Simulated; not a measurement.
YbP: several calculations on one system

## 1. Relaxation

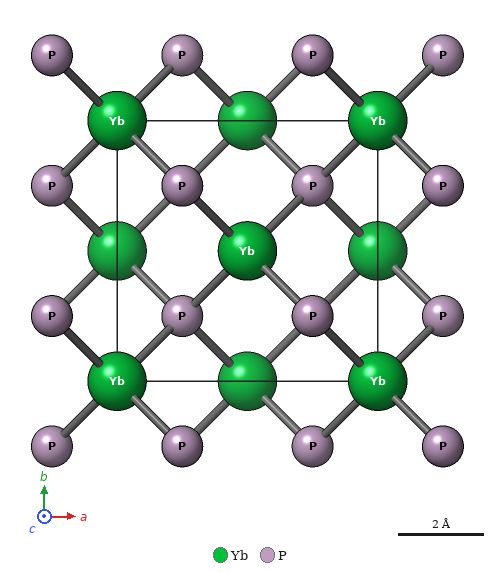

Starting structure of crystalline YbP (a generated structure, set up in F-43m). The picture is a ball-and-stick view of the conventional cell (4 times the calculation's cell), seen along the c axis. Lengths and directions refer to the drawn axes.

Case: cell and atoms relaxed from a first guess.

The calculation used an electronic-structure code, DFT, PBE, PAW with the program's default frozen-core files, scalar-relativistic.

Input file:
```yaml
crystal:
  lattice:
    - [0.0, 3.0952849201, 3.0952849201]
    - [3.0952849201, 0.0, 3.0952849201]
    - [3.0952849201, 3.0952849201, 0.0]
  atoms:
    - { symbol: Yb, position: [0.0, 0.0, 0.0] }
    - { symbol: P, position: [0.25, 0.25, 0.25] }
kpoints:
  mp_grid: { grid: [9, 9, 9] }
scf:
  occupations: { method: fermi_dirac, width: 0.05 }
hamiltonian:
  xc: pbe
  pseudopotentials: { kind: paw }
output:
  forces: true
  stress: true
relax:
  f_tol: 0.005
  max_steps: 80
  cell: {}
```

What does the optimiser find from here?

After 2 accepted moves (3 points after the start) the energy has fallen by 17.3 meV per cell of the calculation. All forces vanish by symmetry, so only the cell relaxes. Pressure: 2.06 GPa at the start and −0.03 GPa at the end. The SCF was repeated once at an unchanged geometry on a basis and grid sized afresh for the cell, which shifted the energy by 0.3 meV per cell of the calculation at most. The atoms keep their places relative to the cell (all moves are under 0.005 Å). The volume changes by +4.8 %, with a = b = c 6.191 → 6.288 Å (+1.6 %). Among the contacts that change: Yb1–P2 2.681 → 2.723 Å. The space group stays F-43m (No. 216). The run took about 21 core-seconds on a shared host.

Step by step:

```csv
step,"E − E(0), meV/atom","pressure, GPa","volume, Å³/atom",note
0,0.00,2.06,29.655,
1,-7.85,-0.51,31.454,
2,-8.52,-0.03,31.080,
3,-8.67,-0.03,31.080,"same geometry, new basis"
```

The structure at the end:

```xyz
2
Lattice="0.0000 3.1441 3.1441 3.1441 0.0000 3.1441 3.1441 3.1441 0.0000" Properties=species:S:1:pos:R:3 pbc="T T T"
Yb    0.0000    3.1441    3.1441
P     1.5720    1.5720    1.5720
```

After the run, drawn alike:

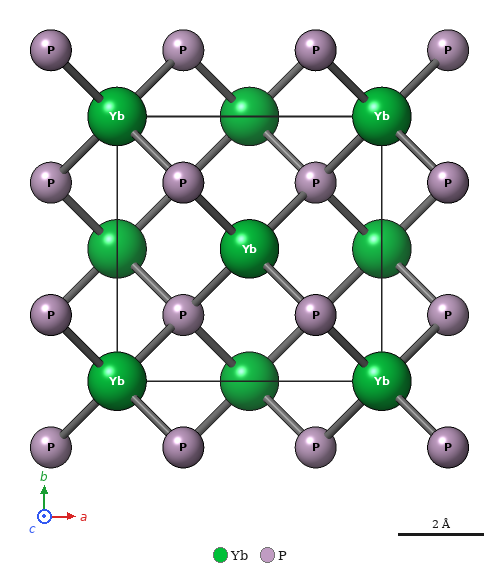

## 2. A change

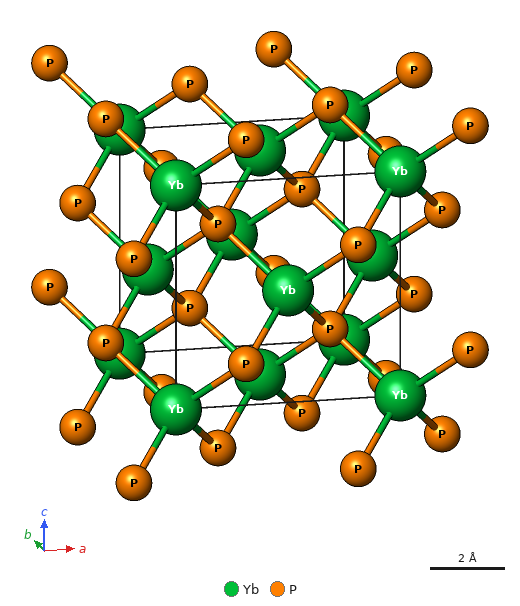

Reference structure: solid YbP (a generated structure, set up in F-43m). A ball-and-stick model of the conventional cell (4 times the calculation's cell), seen slightly off an axis. Lengths and directions refer to the drawn axes.

All numbers below come from an electronic-structure code, DFT, PBE, PAW with the program's default frozen-core files, scalar-relativistic. (plane-wave cutoff 420 eV; k-point mesh 9 × 9 × 9; occupations fermi dirac; smearing width 0.05 eV; no spin polarisation)

Now this is done to it. All lengths are scaled by −0.7 % (volume −2.0 %), the atoms keeping their fractional coordinates. No relaxation follows.

What is the effect?

Energy change: +1.1 meV per atom. The pressure goes from 0.0 to 0.8 GPa. All forces vanish by symmetry. Among the bonded contacts that change: P–Yb 2.723 → 2.705 Å. The space group stays F-43m (No. 216).

## 3. A change

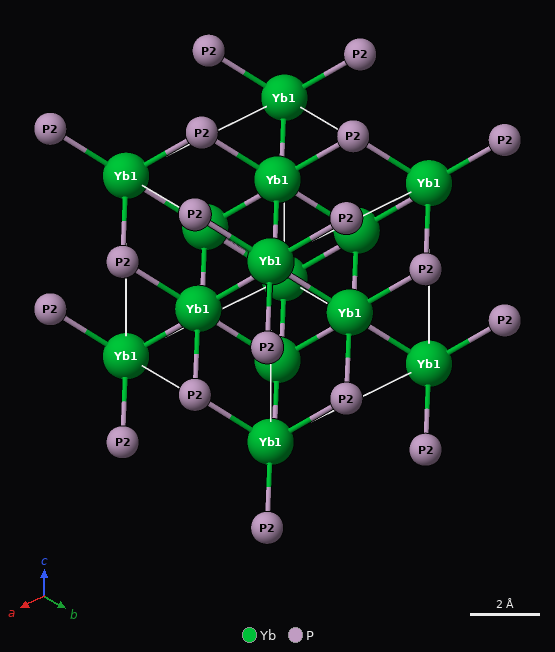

The starting point is solid YbP (a generated structure, set up in F-43m). Style: ball-and-stick. Shown: the conventional cell (4 times the calculation's cell), from a free direction. Lengths and directions refer to the drawn axes.

All numbers below come from an electronic-structure code, DFT, PBE, all-electron PAW with datasets made for the crystal, scalar-relativistic. (plane-wave cutoff 280 eV; k-point mesh 9 × 9 × 9; occupations fermi dirac; smearing width 0.05 eV; no spin polarisation)

Change: All lengths are scaled by −1.4 % (volume −4.0 %), the atoms keeping their fractional coordinates. No relaxation follows.

The input:
```yaml
crystal:
  lattice:
    - [0.0, 3.101595486, 3.101595486]
    - [3.101595486, 0.0, 3.101595486]
    - [3.101595486, 3.101595486, 0.0]
  atoms:
    - { symbol: Yb, position: [0.0, 0.0, 0.0] }
    - { symbol: P, position: [0.25, 0.25, 0.25] }
kpoints:
  mp_grid: { grid: [9, 9, 9] }
scf:
  occupations: { method: fermi_dirac, width: 0.05 }
hamiltonian:
  xc: pbe
  pseudopotentials: { kind: all_electron, datasets: crystal }
output:
  forces: true
  stress: true
  eigenvalues: true
  efg: { contact_densities: true }
```

### What is the effect?

Near-neighbour distances before and after: P–Yb 2.723 → 2.686 Å. The space group stays F-43m (No. 216). It costs 5.6 meV per atom. Pressure: 0.0 GPa before, 1.8 GPa after. All forces vanish by symmetry.

Drawn alike, the variant:

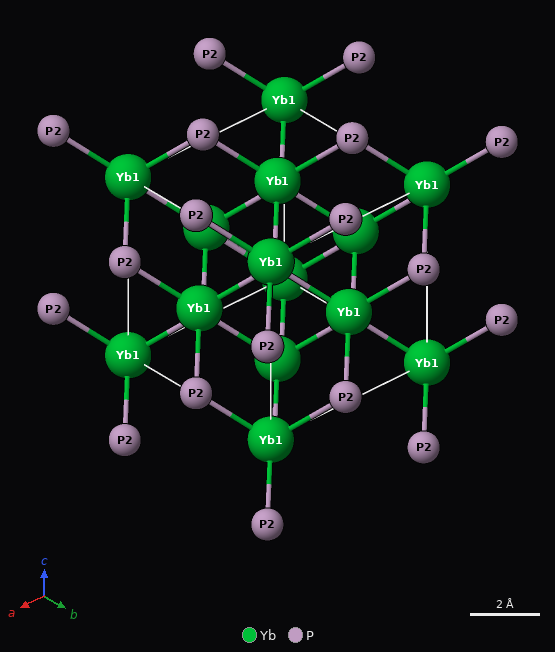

Limits of the set-up: 4f states are treated without a Hubbard U.
